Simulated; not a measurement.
Consider Ba$_{2}$GeS$_{4}$.

Input file:

```
crystal:
  lattice:
    - [-2.93804008, 2.93804008, 6.06878894]
    - [2.93804008, -2.93804008, 6.06878894]
    - [2.93804008, 2.93804008, -6.06878894]
  atoms:
    - { symbol: Ba, position: [0.25, 0.75, 0.5] }
    - { symbol: Ba, position: [0.75, 0.25, 0.5] }
    - { symbol: Ge, position: [0.5, 0.5, 0.0] }
    - { symbol: S, position: [0.63496658, 0.63496658, 0.53660597] }
    - { symbol: S, position: [0.90163939, 0.36503342, 0.0] }
    - { symbol: S, position: [0.09836061, 0.09836061, 0.46339403] }
    - { symbol: S, position: [0.36503342, 0.90163939, 0.0] }
kpoints:
  mp_grid: { grid: [6, 6, 6] }
hamiltonian:
  xc: pbesol
scf:
  occupations: { method: fermi_dirac, width: 0.03 }
relax:
  f_tol: 0.01
  cell: {}
  max_steps: 120
output:
  write_density: true
  write_potential: true
  elf: true
  volumetric_format: npy
```

Run with:

```sh
dft run input.yaml --threads 4 --pin off --max-ram 4608MiB --backend cpu --events-out ev --progress --plain --runs-dir out
```

Below, planes, directions and counts refer to the conventional cell (a = 7.33 Å, b = 7.33 Å, c = 9.70 Å, α = 90.00°, β = 90.00°, γ = 90.00°).

The fields are those of the run's last geometry, not of the input's.

Space group I-42m; a cell that goes back to a database of computed crystals (as listed there, or changed since), not necessarily the ambient phase; started from the Cu2HgI4-121 prototype, which need not be the ambient phase.

Theory: DFT, PBEsol, plane waves, PAW.

### What will maps of the valence pseudo-density and electron localisation function show?

Ge–S (2.22 Å): ρ is about 0.71 e/Å³ halfway; the ELF peaks at about 0.85 in the valence shell of S, 0.9 Å from its nucleus, and is about 0.75 at the midpoint.

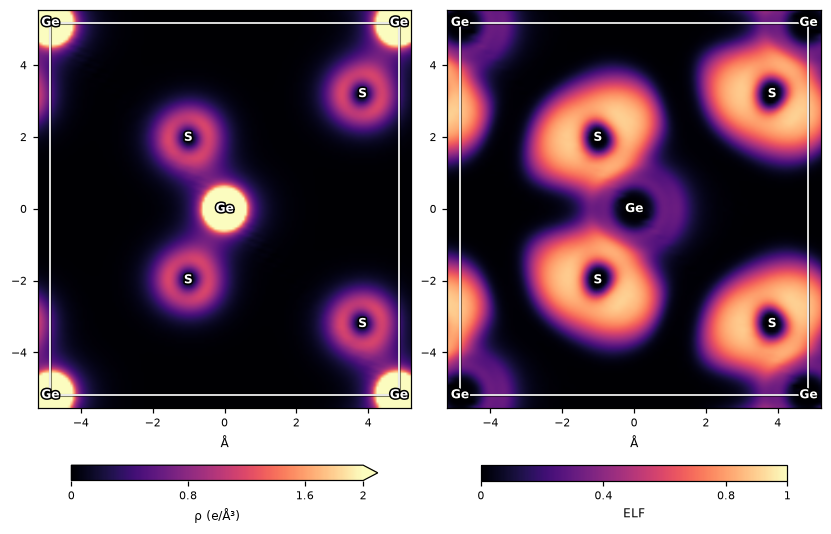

Computed valence pseudo-density and electron localisation function on the (11̄0) plane of the conventional cell, in this order. 

The density is the valence pseudo-density of a PAW calculation; it isn't the true density close to the nuclei.

Time and hardware: the PBEsol relaxation behind this (7 atoms in its input) took 1.7 min (wall time) on 4 threads of Arm Neoverse V2, with a peak memory of 0.7 GiB. The host was shared, so the time is rough. The program was a development build.
